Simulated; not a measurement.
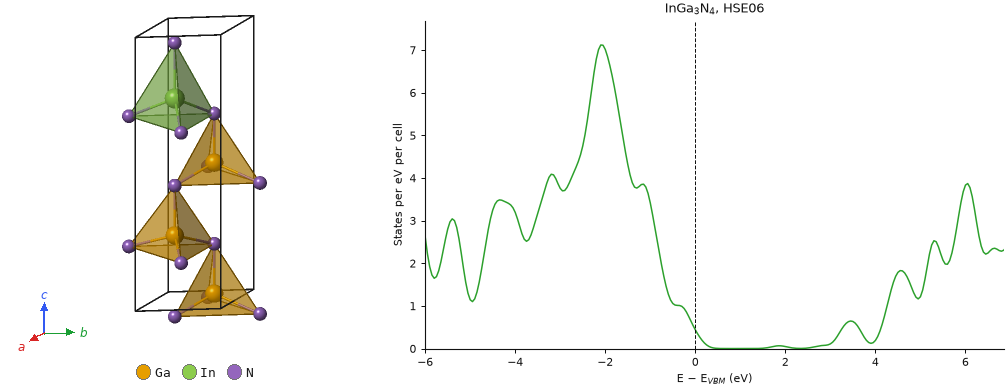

Density of states, beside the structure. Energies are counted from the top of the valence band. The curve is built from the levels of the k mesh with Gaussians 0.4 eV wide, which also blur the band edges.

The material is InGa$_{3}$N$_{4}$, space group P3m1 (No. 156), 8 atoms in the cell.

DFT, HSE06, plane waves, PAW, no spin polarisation, 6×6×2 k mesh, 420 eV cutoff.

Is there a gap at the Fermi level, and how wide?

Answer. There is a gap; over the k points computed it is 1.86 eV (direct among those points).

Where is the tallest peak of the filled states in the window?

Answer. Within the window shown, the tallest peak of the filled states lies 2.1 eV under the valence-band top, at about 7.1 states per eV and cell.

Time and hardware: the HSE06 single point behind this (8 atoms in its input) took 84 s (wall time) on 4 threads of Arm Neoverse V2. The host was shared, so the time is rough. The program was a development build.
